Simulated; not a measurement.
```cif
data_structure
_symmetry_space_group_name_H-M 'P 1'
_symmetry_Int_Tables_number 1
_cell_length_a 3.3790
_cell_length_b 3.3790
_cell_length_c 29.8967
_cell_angle_alpha 90.000
_cell_angle_beta 90.000
_cell_angle_gamma 120.000
_cell_volume 295.61
loop_
_atom_site_label
_atom_site_type_symbol
_atom_site_fract_x
_atom_site_fract_y
_atom_site_fract_z
_atom_site_occupancy
Ta1 Ta 0.00000 0.00000 0.30104 1
S1 S 0.33333 0.66667 0.24978 1
S2 S 0.66667 0.33333 0.35230 1
```

A structure generated by program, which may or may not match a known phase; not relaxed (largest force 0.3 eV/Å); computed without spin polarisation.

Theory: DFT PBEsol, scalar-relativistic, plane waves, PAW.

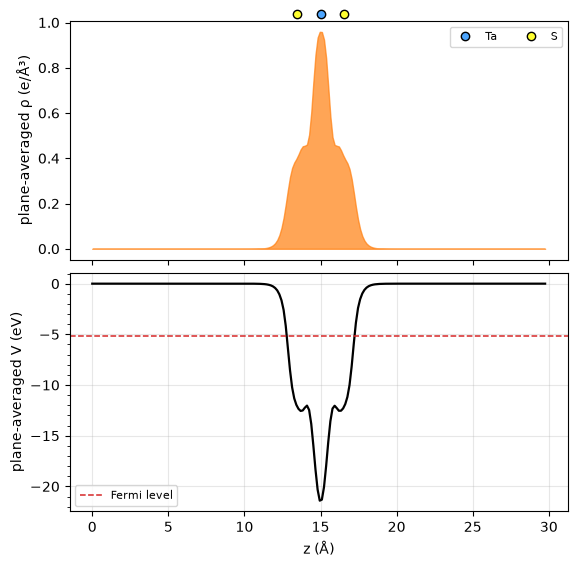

TaS₂. Plane average of the electrostatic potential (local pseudopotential plus Hartree) felt by an electron and of the valence pseudo-density across the slab. Circles mark the heights of the atoms.

Core electrons are frozen (PAW), and the valence fields are smoothed inside the atomic spheres.

### Read off the work function of this surface.

The potential is flat in the vacuum, 5.13 eV above the Fermi level; this is the work function, the same on both faces.

### What are the slab's thickness and the vacuum gap?

The outermost nuclei are 3.1 Å apart, in 3 atomic planes; the rest of the cell's height, 26.8 Å, is vacuum.

Run time: the PBEsol single point behind this (3 atoms in its input) needed 39 s of wall time on one thread of Intel Xeon 6975P-C (Granite Rapids), with a peak memory of 0.61 GiB. Command: `dft run input.yaml --threads 1 --pin off --max-ram 3072MiB --backend cpu --events-out ev --progress --plain --runs-dir out`. The host was shared with other jobs. The program was a development build.
